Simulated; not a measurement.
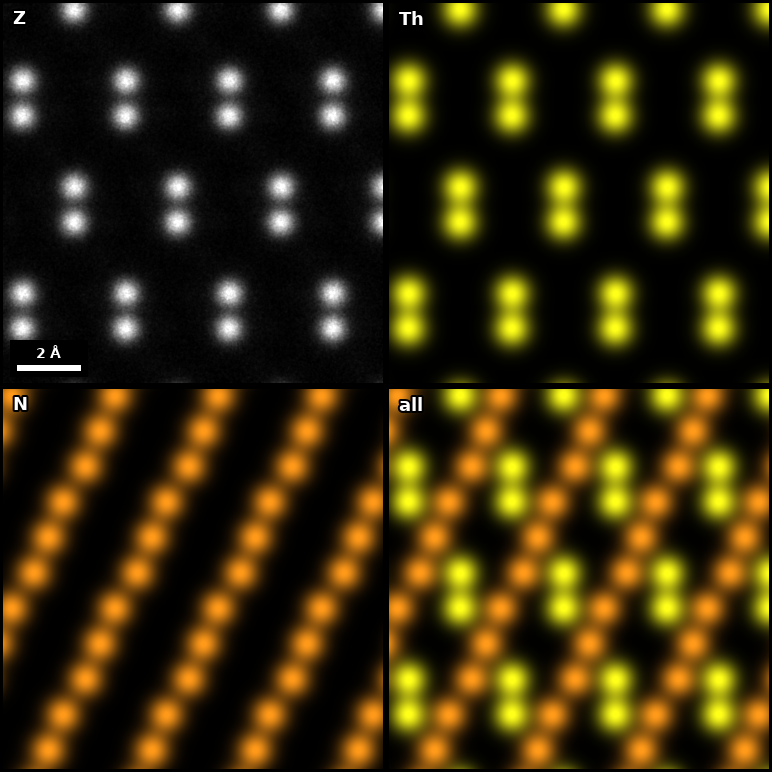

A crystal along [101]. Panel Z: Simulated incoherent Z contrast: every atom adds Z^1.6 spread by a probe of 0.63 Å full width; channelling and multiple scattering are left out. The probe carries 25 % of its weight in a tail 2.5 times as wide. Shot noise was added. The other panels are simulated element maps (the number of atoms of one element along the beam, blurred by 0.9 Å; each on its own scale, no channelling); the last overlays them.

**Which columns does each element occupy?**

The projected cell (3.26 × 3.73 Å, 116°) holds 5 columns: 3 of N and 2 of Th. No column is shared by two of the mapped elements. The brightest columns of the Z-contrast image hold Th.

The crystal is Th2N3 (P-3m1, No. 164). Structure used: the end point of a relaxation at fixed volume with the program, DFT PBEsol, scalar-relativistic, plane waves, PAW.

Time and hardware: the PBEsol fixed-volume relaxation behind this (5 atoms in its input) took 3.6 s (wall time) on 8 threads (processor not recorded). The program was a development build.
